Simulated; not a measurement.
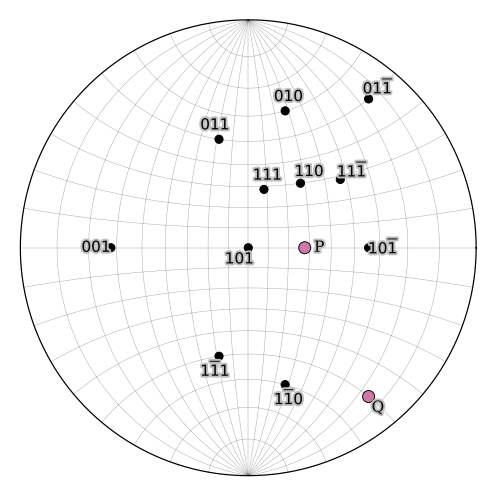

Crystal: Pb, coordinates from a relaxation with DFT, PBEsol, plane waves (420 eV) with PAW, scalar-relativistic; the starting structure was generated, so it need not be a known form of this composition. Stereographic projection of plane normals (upper hemisphere) centred on (1 0 1). Symmetry computed with spglib at a tolerance of 0.002 Å; standard conventional cell.

a = 3.476 Å, b = 3.476 Å, c = 5.701 Å, α = 90.00°, β = 90.00°, γ = 120.00°.

Index the poles marked P, Q.

Answer. P is (1 0 0), in four indices (1 0 −1 0), 27.8° from the centre; Q is (1 −1 −1), in four indices (1 −1 0 −1), 80.0° from the centre.

What is the angle between the normals of (0 1 −1) and (1 −1 0), and what are their d_hkl = 1/|g|?

Answer. 116.2°; d = 2.662 Å and 3.010 Å.

Time and hardware: the PBEsol relaxation behind this (2 atoms in its input) took 9.2 s (wall time) on 2 threads (processor not recorded). The program was a development build.
